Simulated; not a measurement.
System: WSe₂, space group Fm-3m (No. 225), 3 atoms in the cell, fluorite type.

Space group Fm-3m (No. 225). a = 6.185 Å, b = 6.185 Å, c = 6.185 Å, α = 90.00°, β = 90.00°, γ = 90.00°
```csv
atom,site,symmetry,x,y,z
W,4a,m-3m,0.0000,0.0000,0.0000
Se,8c,-43m,0.2500,0.7500,0.7500
```

Level of theory: DFT, PBE, plane waves, PAW, no spin polarisation, 8×8×8 k mesh, 420 eV cutoff, Fermi-Dirac smearing of 0.02 eV.

What does the calculation give for the electronic structure? The path is Γ–X–U|K–Γ–L–W–X.

A metal: 2 bands cross the Fermi level along this path. The last band that the electron count would fill rises to 0.43 eV above the Fermi level at W, leaving holes there, and the next band dips to 0.48 eV below it at Γ, holding electrons: an overlap of 0.91 eV. Bands cross the Fermi level on Γ–X, K–Γ, Γ–L and L–W, and not on X–U and W–X. At L the nearest levels lie 0.35 eV below and 1.56 eV above the Fermi level.

Spin-orbit coupling is left out, which matters for W.

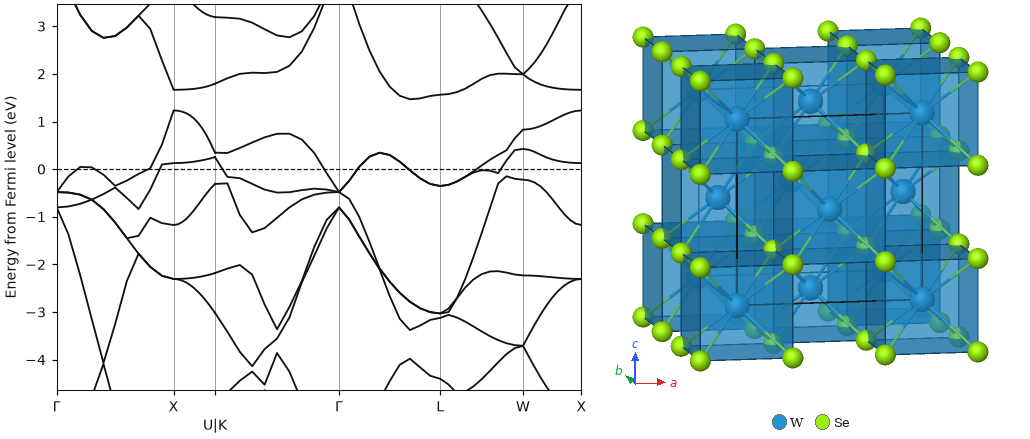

Band structure, beside the structure. Energies are counted from the Fermi level.

The PBE band structure behind this (3 atoms in its input) took 1.5 s of wall time on 2 threads (processor not recorded). The program was a development build.
